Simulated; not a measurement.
Ge₄₈H₈O (slab)

Ge₄₈H₈O (slab), 57 atoms, a = 8.00 Å, b = 8.00 Å, c = 33.80 Å, α = 90.00°, β = 90.00°, γ = 90.00°.

The calculation used an electronic-structure code, DFT PBEsol, scalar-relativistic, plane waves, PAW.

> Predict the valence pseudo-density and electron localisation function between the atoms.

Ge–H (1.54 Å): ρ at the midpoint is about 1.1 e/Å³; the ELF climbs to about 1 towards the hydrogen.
Ge–O (1.75 Å): ρ at the midpoint is about 1.1 e/Å³; the ELF peaks at about 0.80 in the valence shell of O, 0.6 Å from its nucleus, and is about 0.50 at the midpoint.
Ge–Ge (2.44 Å): the density is about 0.51 e/Å³ at the midpoint; the ELF peaks at about 0.75 between the atoms (a shared electron pair).
Ge–O (1.86 Å): ρ at the midpoint is about 0.86 e/Å³; the ELF peaks at about 0.80 in the valence shell of O, 0.6 Å from its nucleus, and is about 0.45 at the midpoint.

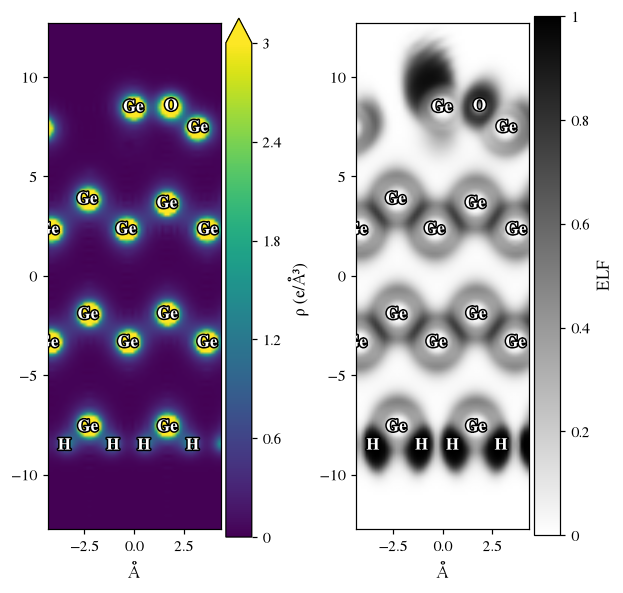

Computed valence pseudo-density and electron localisation function on the (100) plane of the calculation cell, a cut from vacuum to vacuum, in this order. 

In a PAW calculation such maps are meaningful between the atoms, not at the nuclei.
